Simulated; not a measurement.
A series of calculations on Cl₃₁Na₃₃

**1. Relaxation**

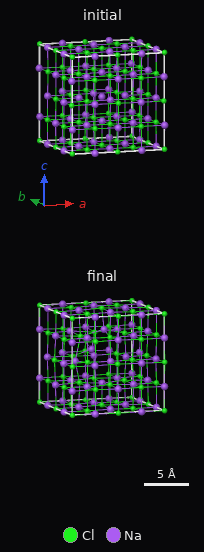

The structure of a defect cell of composition Cl₃₁Na₃₃ (cell charge +2) before (top) and after (bottom) a relaxation, at one scale.

A ball-and-stick model of the cell of the calculation (origin shifted), seen slightly off an axis.

Theory: DFT, PBEsol, PAW, plane waves. (plane-wave cutoff 420 eV; k-point mesh 1 × 1 × 1; mesh shifted by (0.25, 0.25, 0.25); no spin polarisation; atoms relaxed in a fixed cell; force threshold 0.03 eV/Å; at most 80 steps)

**Summarise the run.**

The largest move is that of a Na atom, 1.59 Å along [−1 1 1]. Largest moves by element: Na 1.59 Å, Cl 0.27 Å. The cell stays as it was. Near-neighbour distances that change, for instance: Cl–Na 3.965 → 2.577 Å, Cl–Na 3.924 → 2.578 Å, Na–Na 2.797 → 4.062 Å, Cl–Na 2.809 → 2.463 Å. New near contacts form, among them: Cl–Na (3.92 → 2.58 Å), Cl–Na (3.95 → 2.58 Å), Cl–Na (3.96 → 2.58 Å). Among the angles between lasting bonds that change: Na–Cl–Na 89.9° → 117.2°, Cl–Na–Cl 179.7° → 152.4°, Na–Cl–Na 90.5° → 117.6°. Over 11 geometry steps the energy falls by 3.246 eV per cell of the calculation. The largest force component goes from 1.6 to 0.0062 eV/Å.

Limits of the set-up: the cell is charged, on a uniform background, and energies carry no finite-size correction.

**2. Relaxation**

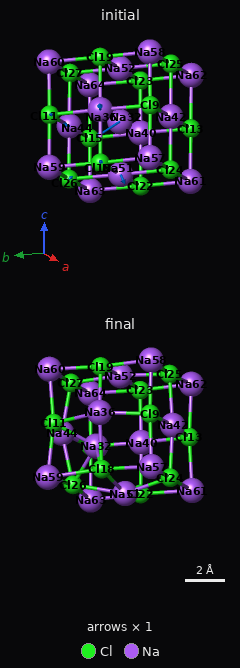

The structure of a defect cell of composition Cl31Na33 (cell charge +3) before (top) and after (bottom) a relaxation, at one scale. The blue arrows give the displacements, at their true length.

The picture is a ball-and-stick view of the atoms within 5.0 Å of the atom that moves most (axes of the cell of the calculation (origin shifted)), seen from a free direction.

These are results of an electronic-structure code, DFT, PBEsol, PAW, plane waves, not measurements. (plane-wave cutoff 420 eV; k-point mesh 1 × 1 × 1; mesh shifted by (0.25, 0.25, 0.25); collinear spin; atoms relaxed in a fixed cell; force threshold 0.03 eV/Å; at most 80 steps)

Question: Describe what moved and what it gained.

Answer: The atom that moves furthest is Na32 (1.64 Å along [−1 1 −1]). Largest moves by element: Na 1.64 Å, Cl 0.26 Å. The cell doesn't change. Some distances before and after: Na32–Na59 4.847 → 3.292 Å, Cl18–Na32 3.958 → 2.563 Å, Cl26–Na32 3.957 → 2.566 Å, Cl11–Na32 3.924 → 2.568 Å. New near contacts form, among them: Cl11–Na32 (3.92 → 2.57 Å), Cl18–Na32 (3.96 → 2.56 Å), Cl26–Na32 (3.96 → 2.57 Å). After 13 geometry steps the energy has fallen by 3.044 eV per cell of the calculation. Largest force component: 1.6 eV/Å at the start, 0.024 eV/Å at the end. The run took 25 s on 1 × NVIDIA GB300 Max-Q with 8 threads of Arm Neoverse-V2, peak memory 2 GiB.

Limits of the set-up: the cell is charged, on a uniform background, and energies carry no finite-size correction.

**3. Defect**

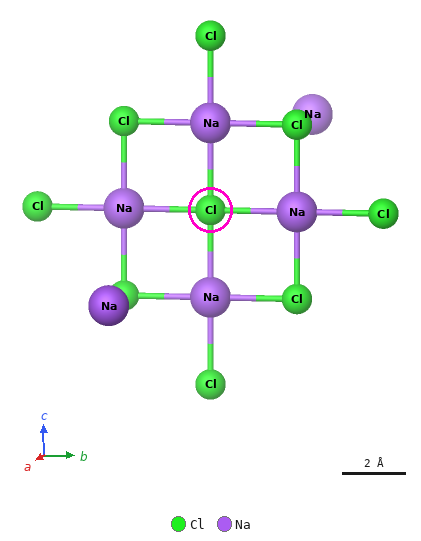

Perfect NaCl. A ball-and-stick model of the atoms within 6.0 Å of one point, in a slice 4.2 Å thick across the line of sight, seen slightly off an axis.

These are results of DFT, PBEsol, PAW, plane waves, not measurements. Set-up: plane-wave cutoff 420 eV; k-point mesh 1 × 1 × 1; mesh shifted by (0.25, 0.25, 0.25); no spin polarisation. Fermi-Dirac smearing of 0.01 eV. A uniform background neutralises the charged cell. The axes drawn are those of the host's conventional cell.

A chlorine atom is replaced by sodium at the ringed place, in charge state +2. The supercell has 64 sites, and the atoms are relaxed at the host's cell.

### Predict the relaxed surroundings of the defect.

In the host the Cl atom has 6 Na at 2.80 Å; the Na atom ends with 3 Cl at 2.58 Å, 3 Na at 2.85 to 2.86 Å. Of the host's atoms, a sodium atom moves furthest from its site, by 0.58 Å. The Na atom itself moves about 1.63 Å from where it was put, the exact value depending on how a shift of the host is counted.

The relaxed defect, seen from the same direction:

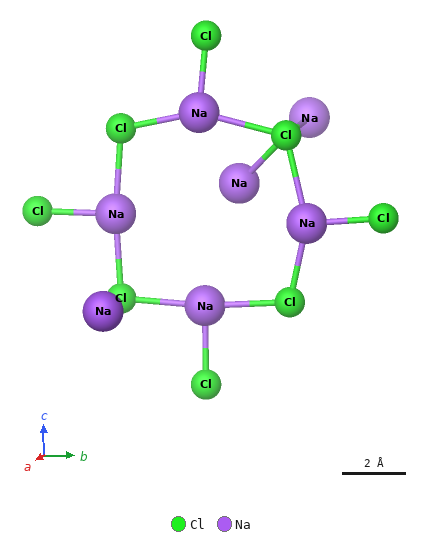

Limits of the set-up: the cell is charged, on a uniform background, and energies carry no finite-size correction.

**4. Defect**

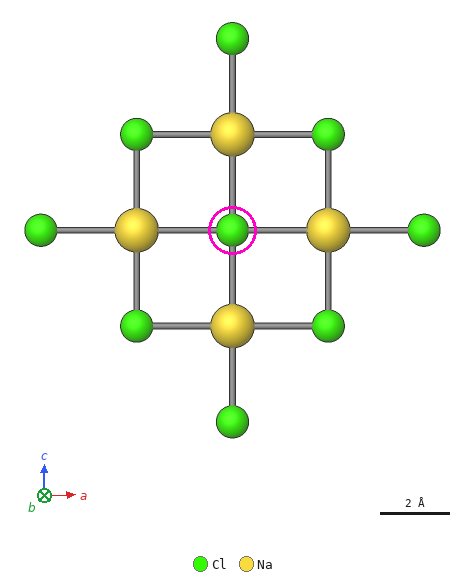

Perfect NaCl. The picture is a ball-and-stick view of the atoms within 6.0 Å of one point, in a slice 5.0 Å thick across the line of sight, seen along the b axis.

Level of theory: DFT, PBEsol, PAW, plane waves. Settings: plane-wave cutoff 420 eV; k-point mesh 1 × 1 × 1; mesh shifted by (0.25, 0.25, 0.25); collinear spin. Fermi-Dirac smearing of 0.01 eV. A uniform background neutralises the charged cell. The axes drawn are those of the host's conventional cell.

A chlorine atom is replaced by sodium at the ringed place, in charge state +3. The supercell has 64 sites, and the atoms are relaxed at the host's cell.

### How do the neighbours respond?

In the host the Cl atom has 6 Na at 2.80 Å; the Na atom ends with 3 Cl at 2.56 to 2.57 Å, 3 Na at 2.86 Å. Of the host's atoms, a sodium atom moves furthest from its site, by 0.58 Å. The Na atom itself moves about 1.68 Å from where it was put, the exact value depending on how a shift of the host is counted. The cell's net moment is 0.95 μB.

The relaxed defect, seen from the same direction:

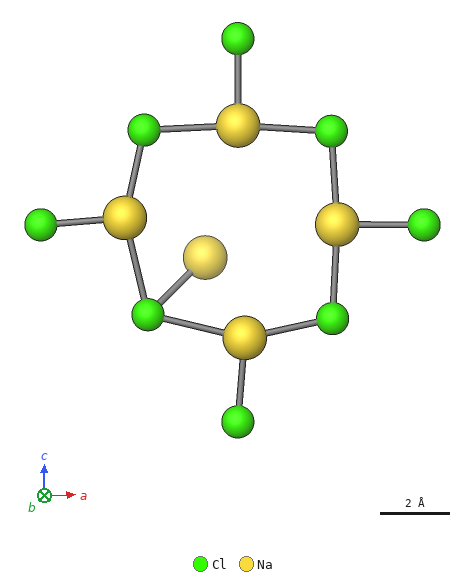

Limits of the set-up: the cell is charged, on a uniform background, and energies carry no finite-size correction.
